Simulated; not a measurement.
## Electronic structure of VF₂ in real space

```cif
data_structure
_symmetry_space_group_name_H-M 'P 1'
_symmetry_Int_Tables_number 1
_cell_length_a 6.4323
_cell_length_b 6.4323
_cell_length_c 6.4323
_cell_angle_alpha 90.000
_cell_angle_beta 90.000
_cell_angle_gamma 90.000
_cell_volume 266.14
loop_
_atom_site_label
_atom_site_type_symbol
_atom_site_fract_x
_atom_site_fract_y
_atom_site_fract_z
_atom_site_occupancy
V1 V 0.50000 0.00000 0.00000 1
V2 V 0.00000 0.50000 0.00000 1
V3 V 0.00000 0.00000 0.50000 1
V4 V 0.50000 0.50000 0.50000 1
V5 V 0.75000 0.25000 0.25000 1
V6 V 0.25000 0.75000 0.25000 1
V7 V 0.25000 0.25000 0.75000 1
V8 V 0.75000 0.75000 0.75000 1
F1 F 0.12500 0.12500 0.12500 1
F2 F 0.62500 0.62500 0.12500 1
F3 F 0.62500 0.12500 0.62500 1
F4 F 0.12500 0.62500 0.62500 1
F5 F 0.12500 0.37500 0.37500 1
F6 F 0.62500 0.87500 0.37500 1
F7 F 0.62500 0.37500 0.87500 1
F8 F 0.12500 0.87500 0.87500 1
F9 F 0.37500 0.37500 0.12500 1
F10 F 0.87500 0.87500 0.12500 1
F11 F 0.87500 0.37500 0.62500 1
F12 F 0.37500 0.87500 0.62500 1
F13 F 0.37500 0.12500 0.37500 1
F14 F 0.87500 0.62500 0.37500 1
F15 F 0.87500 0.12500 0.87500 1
F16 F 0.37500 0.62500 0.87500 1
```

Space group Fd-3m; a structure generated by program, which may or may not match a known phase; spin-polarised.

Method: DFT PBE, scalar-relativistic, plane waves, PAW.

Core electrons are frozen (PAW), and the valence fields are smoothed inside the atomic spheres.

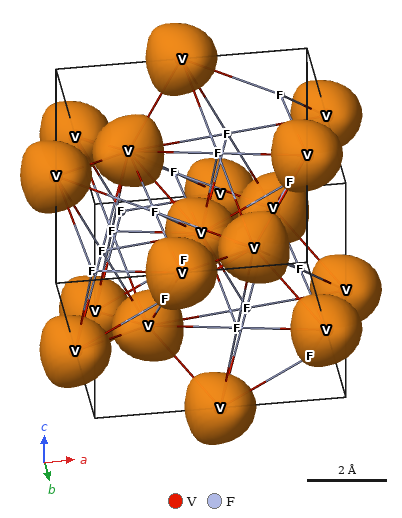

Figure 1. Isosurface of the magnetisation density (up minus down) at +0.2 e/Å³ (orange), seen at an oblique angle. Sticks mark near contacts.

Q: Which atoms carry the moments, and with what signs?

A: The largest spin moments sit on V: +2.7 μB (×8) in one cell of 24 atoms, with smaller moments on F (up to −0.05 μB): parallel moments (a ferromagnetic arrangement) in this solution. The cell of the calculation (6 atoms) carries 6.0 μB of net spin moment.

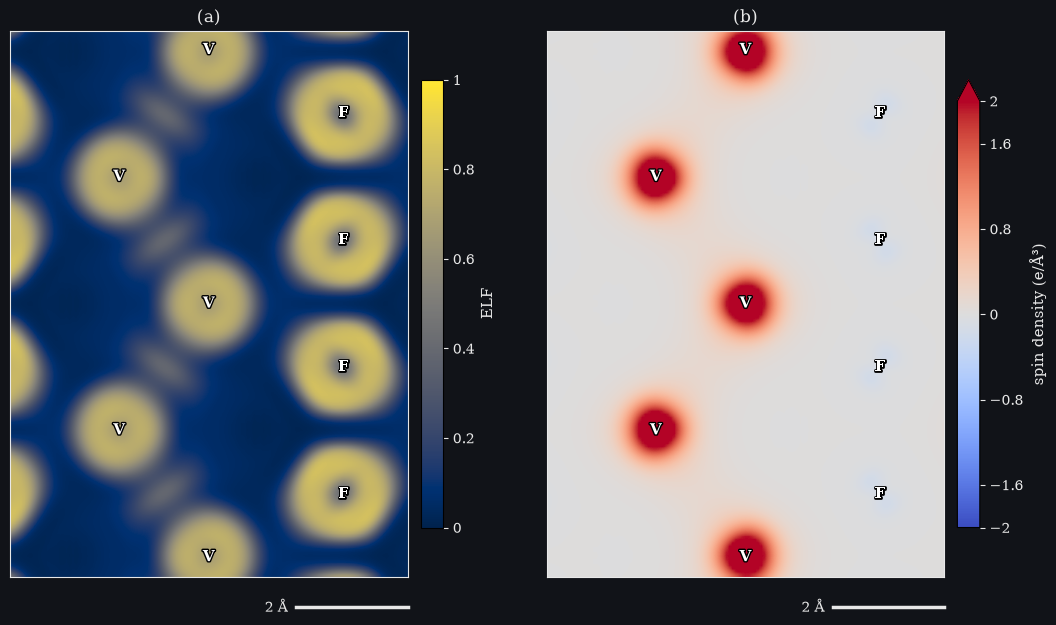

Figure 2. (a) ELF; (b) spin density (up minus down) on the (011) plane of the conventional cell.

Q: Read the bonding off the picture.

A:
- The plane passes through V and F nuclei.
- V–F (2.67 Å): the ELF is about 0.05 at the midpoint (no localised pair shows between them).
- V–V (2.79 Å): the ELF is about 0.40 at the midpoint.
- The features right at V lie inside the PAW spheres, where the map follows smoothed inner orbitals and isn't to be read closely.

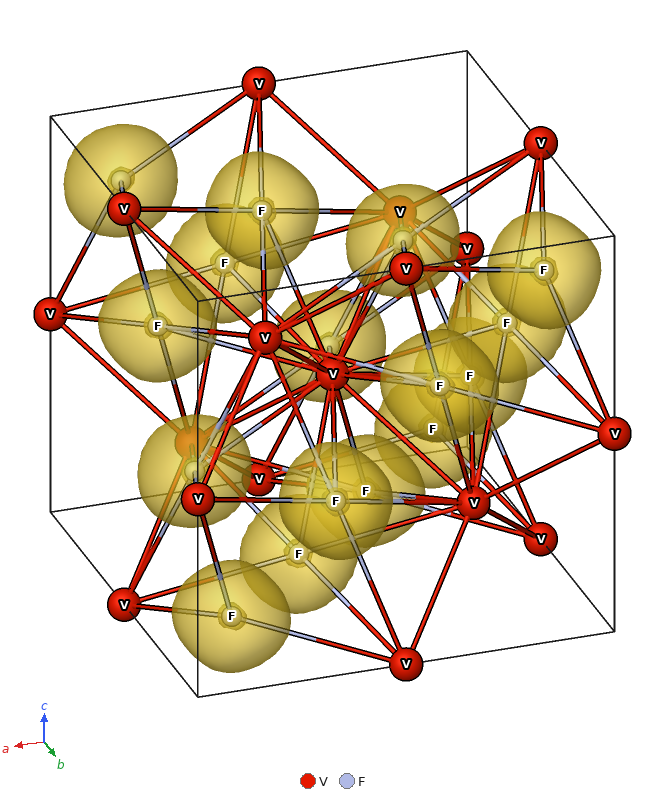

Figure 3. Isosurface of the ELF at 0.6 (yellow), seen at an oblique angle. Only the valence region is drawn (cores and ρ < 0.01 e/Å³ removed). Sticks mark near contacts.

Q: Where are the electrons localised?

A: The ELF exceeds this value in 16 regions wrapped around F (the valence shell of each), counted in one cell of 24 atoms. Any copies at cell faces, edges or corners count once.

Q: Which way does charge flow, and how much by Bader's partition?

A: Electrons move from V towards F. Bader charges: V +1.35 and F −0.67 e.

Q: Does the calculation give a band gap?

A: It has no gap at the Fermi level in this calculation; for some compounds with open d or f shells that is a failure of the functional, or of the magnetic order tried, and not a property.

Time and hardware: the run behind this (6 atoms in its input, 2 SCF iterations) took 59 s of wall time on one thread of Arm Neoverse V1, with a peak memory of 0.46 GiB. The command was `dft run input.yaml --threads 1 --pin off --max-ram 2560MiB --backend cpu --events-out ev --progress --plain --runs-dir out`. The host was shared with other jobs. The program was a development build.
